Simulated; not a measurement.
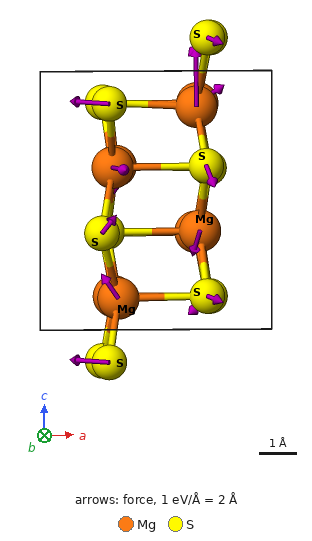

Starting geometry of a crystal of MgS (built on the TlCl-63 type type) with the computed forces as purple arrows. A ball-and-stick model of the cell of the calculation, reduced to other axes, seen along the b axis. Lengths and directions refer to the drawn axes.

Case: shaken.

The calculation used DFT, PBEsol, plane waves, PAW.

Input file:
```yaml
crystal:
  lattice:
    - [3.5092474563, -12.7680473925, 0.015403489]
    - [1.8060739747, 6.3984989077, -0.0283880784]
    - [-0.0417994079, -0.0205167614, 7.1448452283]
  atoms:
    - { symbol: Mg, position: [0.1885265694, 0.689990791, 0.3726047785] }
    - { symbol: Mg, position: [0.3429810209, 0.360890691, 0.1385741777] }
    - { symbol: S, position: [0.4225591986, 0.1145968365, 0.1196429962] }
    - { symbol: S, position: [0.0789465775, 0.8754591258, 0.367496421] }
    - { symbol: Mg, position: [0.1645526194, 0.6663792041, 0.8784659379] }
    - { symbol: Mg, position: [0.3236548856, 0.3374920011, 0.6188878804] }
    - { symbol: S, position: [0.4225550554, 0.1338613699, 0.6210136437] }
    - { symbol: S, position: [0.0752822764, 0.872518561, 0.8712555666] }
    - { symbol: Mg, position: [0.6710032487, 0.6672273484, 0.3663758419] }
    - { symbol: Mg, position: [0.8436062719, 0.3657558317, 0.1249231179] }
    - { symbol: S, position: [0.9179379235, 0.1340485454, 0.125797675] }
    - { symbol: S, position: [0.5730759419, 0.8751209397, 0.3753023894] }
    - { symbol: Mg, position: [0.6719875821, 0.6620821071, 0.8703753766] }
    - { symbol: Mg, position: [0.8220049308, 0.3148850056, 0.6221851075] }
    - { symbol: S, position: [0.9317138317, 0.1299291607, 0.6266510571] }
    - { symbol: S, position: [0.5731898981, 0.8798268616, 0.8711622447] }
kpoints:
  mp_grid: { grid: [4, 6, 4] }
hamiltonian:
  xc: pbesol
scf:
  occupations: { method: fermi_dirac, width: 0.05 }
relax:
  f_tol: 0.01
  cell: {}
  max_steps: 120
output:
  write_density: true
  write_potential: true
  elf: true
  volumetric_format: npy
```

Question: What follows when this structure is relaxed?

Answer: It isn't relaxed: the largest force vector, on Mg2, is 0.85 eV/Å. The final displacements have little in common with the starting forces (cosine between the two patterns 0.04). Mg14 moves most relative to the cell: 0.58 Å along [3 2 0]. By element the largest moves are Mg 0.58 Å, S 0.41 Å. Cell: a 6.649 → 5.182 Å (−22.1 %), b 7.122 → 7.328 Å (+2.9 %), c 7.145 → 7.329 Å (+2.6 %), α 89.3° → 90.0°, β 89.5° → 90.0°, γ 74.0° → 90.0°. Volume −14.4 %. Near-neighbour distances that change, for instance: Mg5–S8 4.310 → 2.591 Å, Mg10–S11 4.296 → 2.591 Å, Mg14–S15 4.242 → 2.591 Å, Mg6–S7 4.228 → 2.591 Å. New bonds form: Mg10–S11 (4.30 → 2.59 Å), Mg13–S16 (4.14 → 2.59 Å), Mg14–S15 (4.24 → 2.59 Å), Mg1–S4 (4.24 → 2.59 Å). Among the angles between lasting bonds that change: S3–Mg5–S15 159.7° → 180.0°, Mg5–S15–Mg9 161.3° → 180.0°, Mg5–S3–Mg9 161.8° → 180.0°. The space group (tolerance 0.01 Å) goes from P1 (No. 1) to Fm-3m (No. 225). After 9 accepted moves (11 points after the start) the energy has fallen by 2.896 eV per cell of the calculation. Largest force component: 0.83 eV/Å at the start, 0.00021 eV/Å at the end. The pressure goes from 0.35 to 0.00 GPa. The SCF was repeated twice at an unchanged geometry on a basis and grid sized afresh for the cell, which shifted the energy by 2.2 meV per cell of the calculation at most.

Cost: the PBEsol relaxation behind this (16 atoms in its input) took 1.7 min of wall time on one NVIDIA H100 GPU, with 2 threads of AMD EPYC 7R13 (Zen 3). The host was shared with other jobs. The program was a development build.
